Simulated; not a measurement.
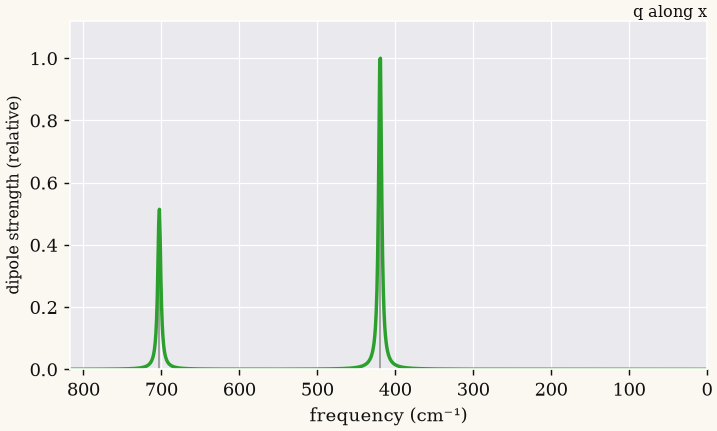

Plotted: polar optical modes, transverse and longitudinal, approaching the zone centre along x for CsH, space group Fm-3m (No. 225) (cell built by us, not taken from a database). Lines are broadened by Lorentzians of 4.7 cm⁻¹ full width; the spectrum is scaled to its strongest line.

The given structure:
```
Cs H
1.0
     0.00000    3.10220    3.10220
     3.10220    0.00000    3.10220
     3.10220    3.10220    0.00000
Cs H
1 1
Direct
  0.00000 0.00000 0.00000
  0.50000 0.50000 0.50000
```

Calculation: optical phonons of an insulator on the approach to the zone centre along x, y and z with the field of polar modes, imaginary frequencies are negative; plane waves with PAW datasets. Level: PBEsol, no spin polarisation.

| setting | value |
| --- | --- |
| wave cutoff | 420 eV |
| k mesh | 8×8×8 |
| occupations | fixed |
| pressure | 0.3 GPa |

Which of the stronger lines are transverse and which longitudinal?

Answer. The transverse (TO, twofold) lines lie at 419.4 and the longitudinal (LO) ones at 702.7 cm⁻¹, the same along x, y and z by the cubic symmetry.

The computed values:

| at | frequency (cm⁻¹) | degeneracy | dipole strength ((D/Å)²/amu) |
| --- | --- | --- | --- |
| x | 419.4 | 2 | 59.6 |
| x | 702.7 | 1 | 29.8 |

Cost: the PBEsol phonon run behind this took 49 s of wall time on one thread (processor not recorded). Launch command: `dft run input.yaml --threads 1 --pin off --max-ram 1228MiB --backend cpu --events-out ev --progress --plain --runs-dir out`. The program was a development build.
